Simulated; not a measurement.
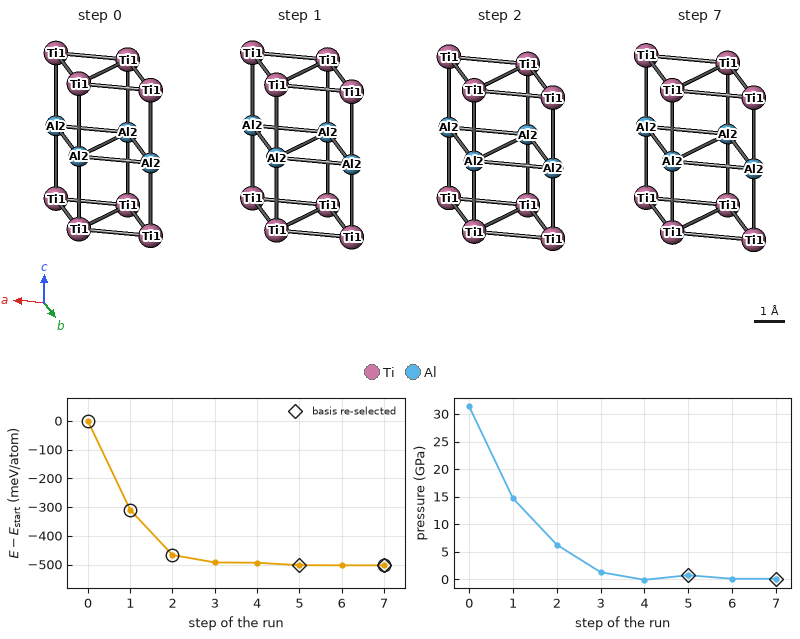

Frames of a relaxation of crystalline TiAl (a generated structure, set up in P6/mmm) (coarse preliminary run), marked on the history of the run. The picture is a ball-and-stick view of the cell of the calculation, seen from a free direction.

Level of theory: DFT PBE, scalar-relativistic, plane waves, PAW.

The input:
```yaml
crystal:
  lattice:
    - [2.47284535, 0.0, 0.0]
    - [-1.23642267, 2.14154689, 0.0]
    - [0.0, 0.0, 5.47170585]
  atoms:
    - { symbol: Ti, position: [0.0, 0.0, 0.0] }
    - { symbol: Al, position: [0.0, 0.0, 0.5] }
basis:
  ecutwfc: 420
kpoints:
  mp_grid: { grid: [6, 6, 4] }
hamiltonian:
  xc: pbe
scf:
  occupations: { method: gaussian, width: 0.1 }
  lower_state_search: "off"
output:
  forces: true
  stress: true
  eigenvalues: true
relax:
  adjacent_minimum: "off"
  f_tol: 0.04
  max_steps: 70
  cell: { stress_tol: 0.4 }
```

Run as
```bash
dft run input.yaml --threads 1 --pin off --max-ram 2560MiB --backend cpu --events-out ev --progress --plain --runs-dir out
```

Describe the path.

After 5 accepted moves (7 points after the start) the energy has fallen by 503 meV per atom. All forces vanish by symmetry, so only the cell relaxes. Pressure: 31.37 GPa at the start and 0.11 GPa at the end. At 2 points the geometry stayed and the basis and grid were re-selected for the new cell (energy shift of 8.5 meV per atom at most each time). The atoms keep their places relative to the cell (all moves are under 0.005 Å). The drawn cell changes as follows: a = b 2.473 → 2.808 Å (+13.6 %), c 5.472 → 5.347 Å (−2.3 %); the volume changes by +26.0 %. Some distances before and after: Al2–Al2 2.473 → 2.808 Å, Ti1–Ti1 2.473 → 2.808 Å, Ti1–Al2 2.736 → 2.673 Å. The space group stays P6/mmm (No. 191). Energy changes below include the shifts from bases selected anew. From step 0 to 1: volume +10.0 %, energy −310 meV per atom. From step 1 to 2: volume +6.3 %, energy −157 meV per atom. From step 2 to 7: volume +7.8 %, energy −36.1 meV per atom.

Limits of the set-up: the k-point mesh may be coarse for a cell with partly filled bands.

Timing: the PBE cell relaxation behind this (2 atoms in its input) needed 9.8 s of wall time on one thread of Intel Xeon at 2.7 GHz, with a peak memory of 0.32 GiB. The host was shared, so the time is rough. The program was a development build.
